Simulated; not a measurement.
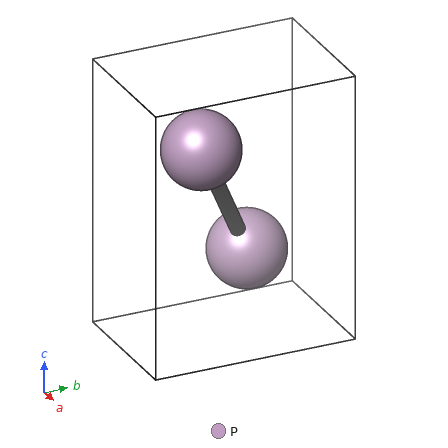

System: P, space group P6_3/mmc (No. 194). The picture shows the conventional cell.

The given structure:
```yaml
crystal:
  lattice:
    - [3.30075, 0.00000, 0.00000]
    - [-1.65038, 2.85854, 0.00000]
    - [0.00000, 0.00000, 3.23924]
  atoms:
    - { symbol: P, position: [0.33333, 0.66667, 0.25000] }
    - { symbol: P, position: [0.66667, 0.33333, 0.75000] }
```

How it was computed, with an electronic-structure code: plane-wave DFT, scalar-relativistic PAW made under PBE with cores redone for the functional, no dispersion; the given relaxed cell is scaled uniformly, energy at zero smearing counts from the unscaled cell, pressure at the given Fermi-Dirac smearing is positive in compression. Level: revPBE, no spin polarisation.

- wave cutoff: 420 eV
- smearing width: 0.1 eV
- k mesh: 12×12×11

V(given) is 15.28 Å³/atom.

Describe the result: the energy change per atom and pressure against V/V(given). The V/V(given) takes the values 0.88, 0.92, 0.96, 1.00, 1.04, 1.08, 1.12.

A third-order Birch–Murnaghan fit gives V0 = 15.32 Å³/atom, B0 = 88.5 GPa and B′ = 4.0. The energy change per atom is 78.41 meV at V/V(given) 0.88 and 48.36 meV at 1.12; the lowest computed point is at V/V(given) 1.00 (0.00 meV), in a single well. The pressure falls from 14.98 GPa at V/V(given) 0.88 to −7.74 GPa at 1.12, and changes sign near 1.00.

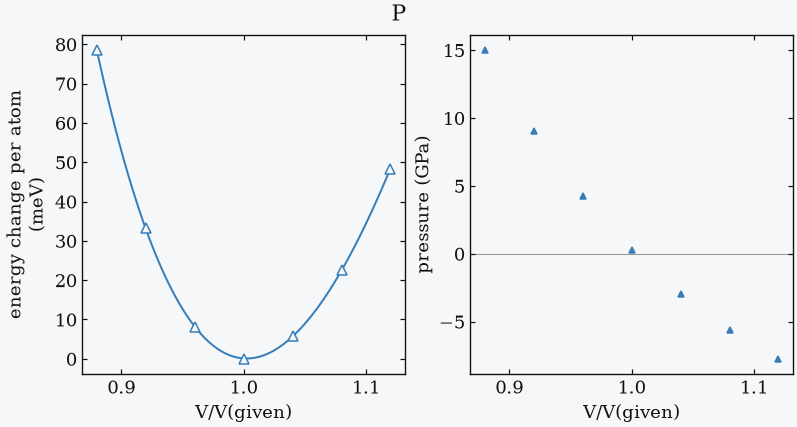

Run times: 7 timed runs behind this (revPBE equation of state; inputs of 2 atoms) took 1 to 1.6 s of wall time each (median 1.1 s), on 2 threads (processor not recorded). The program was a development build.
